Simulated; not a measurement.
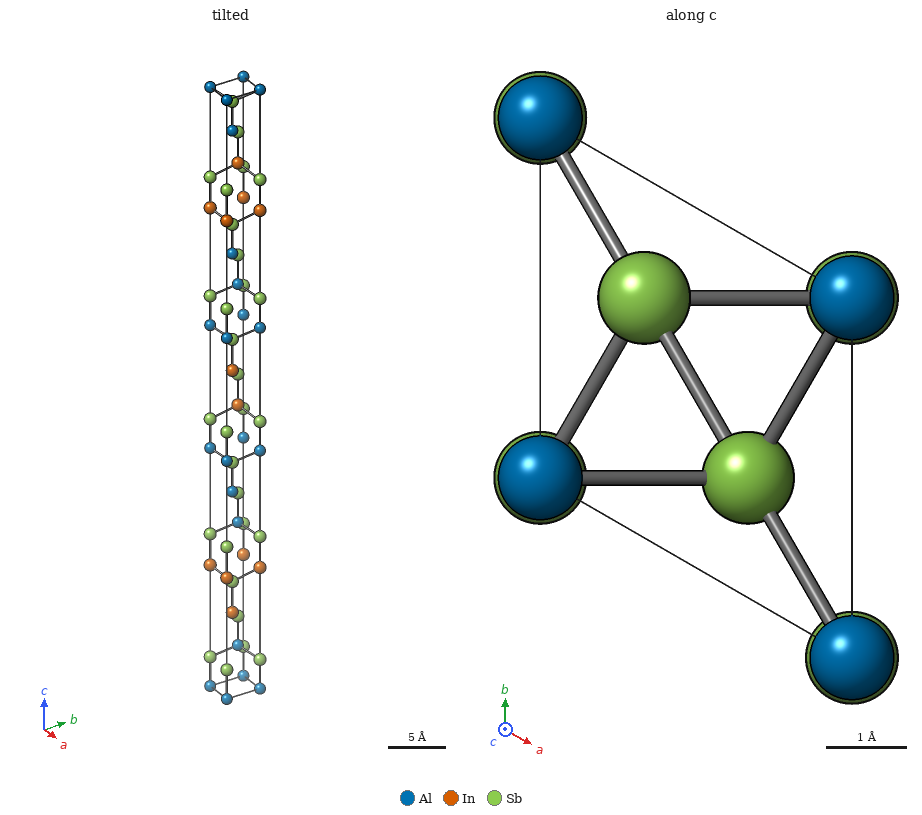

View slightly off an axis and along the c axis, drawn as a ball-and-stick model. Lines trace the edges of the conventional unit cell. Cell: a = 4.51 Å, b = 4.51 Å, c = 55.39 Å, α = 90.00°, β = 90.00°, γ = 120.00°.

Starting structure: a structure type filled with these elements by a generator (whether the compound takes this form wasn't checked). Earlier steps of the study, as a rule a relaxation of our own, may have changed the cell and positions, so they can lie some per cent off the listed ones. A calculation with the program used it as input.

Notes on the structure:

The compound is Al₃In₂Sb₅. Space group R3m (No. 160), lattice rhombohedral (trigonal R). Cell content 9 Al, 6 In, 15 Sb; Z = 3. Al is coordinated by four Sb in a tetrahedral arrangement at about 2.7 Å. Each In atom has four Sb in a tetrahedral arrangement at about 2.8 to 2.9 Å around it. Neighbours within bonding distance: Sb 4. The bonds build a three-dimensional framework.

Results below were computed with DFT PBEsol, scalar-relativistic, plane waves, PAW; the settings were a 420 eV plane-wave basis, k-points about 0.13 Å⁻¹ apart, Gaussian smearing of 0.01 eV, no spin polarisation.

Classify it as metallic or gapped, with the value.

A semiconductor at this level, with a gap of 0.19 eV, direct.

What net charge does each kind of atom have (Bader)?

Al +1.55 e; In +0.43 e; Sb -1.54 to -0.43 e.

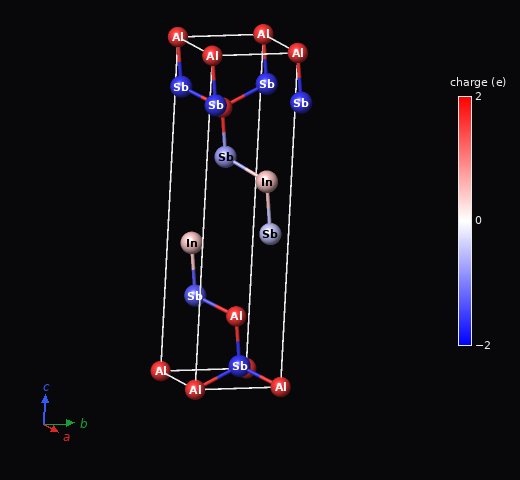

The atoms coloured by those charges. The run's cell of 10 atoms is drawn in a reduced setting, so axes and origin can differ from the first picture.

Has the structure come to rest?

No. The largest force is 0.09 eV/Å, on Sb. The pressure is -1.8 GPa, so the cell would contract.

Time and hardware: the PBEsol single point behind this (10 atoms in its input) took 12 min of wall time on 4 threads of Arm Neoverse V1, with a peak memory of 5.4 GiB. The command was `dft run input.yaml --threads 4 --pin off --max-ram 8192MiB --backend cpu --events-out ev --progress --plain --runs-dir out`. The host was shared with other jobs. The program was a development build.
